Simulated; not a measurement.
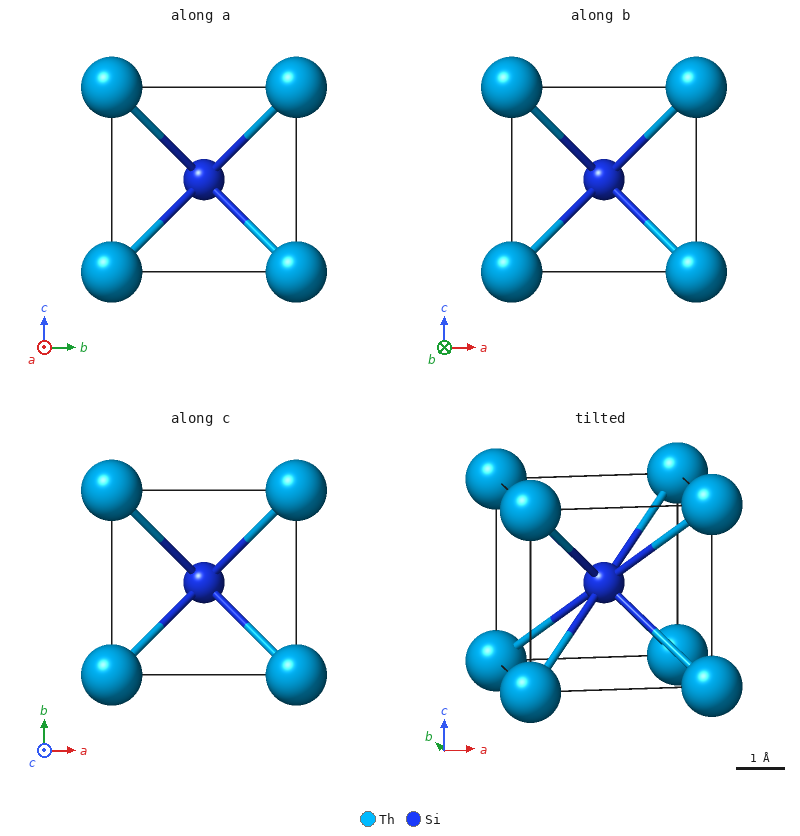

Ball-and-stick representation of a periodic structure, projected along the a axis, along the b axis, along the c axis and slightly off an axis. Lines trace the edges of the conventional unit cell.

Lattice parameters: a = 3.8642 Å, b = 3.8642 Å, c = 3.8642 Å, α = 90.000°, β = 90.000°, γ = 90.000°.

### Record the structure as a CIF with its space group and independent sites.

```cif
data_structure
_symmetry_space_group_name_H-M 'P m -3 m'
_symmetry_Int_Tables_number 221
_cell_length_a 3.8642
_cell_length_b 3.8642
_cell_length_c 3.8642
_cell_angle_alpha 90.000
_cell_angle_beta 90.000
_cell_angle_gamma 90.000
_cell_volume 57.70
loop_
_atom_site_label
_atom_site_type_symbol
_atom_site_symmetry_multiplicity
_atom_site_Wyckoff_symbol
_atom_site_fract_x
_atom_site_fract_y
_atom_site_fract_z
_atom_site_occupancy
Th1 Th 1 a 0.0000 0.0000 0.0000 1
Si1 Si 1 b 0.5000 0.5000 0.5000 1
```

The structure comes from a structure type filled with these elements by a generator (whether the compound takes this form wasn't checked). Earlier steps of the study may have refined or changed the cell and positions. It was run through an electronic-structure code as a DFT input.

At this level of theory the cell isn't at rest (stretched, at -11 GPa), so its distances can differ from those at equilibrium, the more so the softer the solid.

Time and hardware: the PBE single point behind this (2 atoms in its input) took 0.76 s (wall time) on 2 threads of Arm Neoverse V1, with a peak memory of 0.31 GiB. The command was `dft run input.yaml --threads 2 --pin off --max-ram 3072MiB --backend cpu --events-out ev --progress --plain --runs-dir out`. The host was shared, so the time is rough. The program was a development build.
